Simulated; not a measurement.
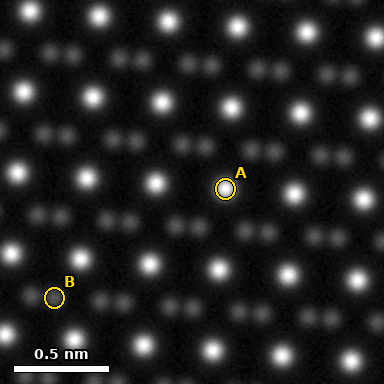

Dark-field STEM-like image of ThGa2 (P6/mmm, No. 191) along [100]. The image is simulated as a sum over atoms of Z^1.6, blurred by a 0.73 Å probe (no channelling). The probe carries 25 % of its weight in a tail 2.5 times as wide. The display is stretched by a gamma of 0.65; percentages refer to the linear signal. Shot noise was added. Structure used: coordinates from a relaxation at fixed volume with DFT r2SCAN, scalar-relativistic, plane waves, PAW.

```
Th Ga
1.0
     4.23514    0.00000    0.00000
    -2.11757    3.66773    0.00000
     0.00000    0.00000    4.28496
Th Ga
1 2
Direct
  0.00000 0.00000 0.00000
  0.33333 0.66667 0.50000
  0.66667 0.33333 0.50000
```

What lies under each ring?

Answer. A: Th (1 Th per 4.24 Å along the beam; the brightest kind). B: Ga (1 Ga per 4.24 Å along the beam; about 20 % of the brightest peak). Brightness is counted from the darkest point of the image.

The r2SCAN fixed-volume relaxation behind this (3 atoms in its input) needed 9.7 s of wall time on 4 threads of Arm Neoverse V1, with a peak memory of 0.61 GiB. The host was shared, and the program was a development build.
